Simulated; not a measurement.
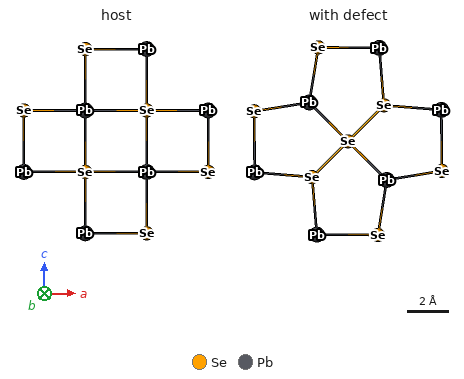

Left: perfect PbSe. Right: the same region with one point defect, after relaxing the atoms in a supercell of 64 sites. A ball-and-stick model of the atoms within 5.4 Å of one point, in a slice 4.2 Å thick across the line of sight, seen along the b axis.

Theory: DFT, PBEsol, PAW, plane waves. Set-up: plane-wave cutoff 420 eV; k-point mesh 1 × 1 × 1; mesh shifted by (0.25, 0.25, 0.25); collinear spin. Fermi-Dirac smearing of 0.01 eV. A uniform background neutralises the charged cell. The axes drawn are those of the host's conventional cell.

Which defect is it?

Answer. An extra selenium atom is put between the host's atoms (an interstitial).

The charge state of the cell is +1.

How does the lattice respond?

Answer. The Se atom starts at a place that has, in the undisturbed host, about 4 Pb at 2.64 to 2.65 Å, 4 Se at 2.64 to 2.65 Å around it and ends with 2 Se at 2.52 to 2.53 Å, 2 Pb at 2.74 Å. Of the host's atoms, a lead atom moves furthest from its site, by 0.58 Å. The Se atom itself moves about 1.34 Å from where it was put, the exact value depending on how a shift of the host is counted. The cell's net moment is 1.00 μB.

Limits of the set-up: the cell is charged, on a uniform background, and energies carry no finite-size correction.

The PBEsol relaxation behind this (65 atoms in its input) needed 46 s of wall time on one NVIDIA GB300 GPU, with 8 threads of Arm Neoverse V2. Launch command: `dft run in.yaml --threads 8 --pin off --max-ram 118750MiB --runs-dir r --events-out ev --progress --plain --backend cuda --devices 0,`. The machine was shared with other jobs. The program was a development build.
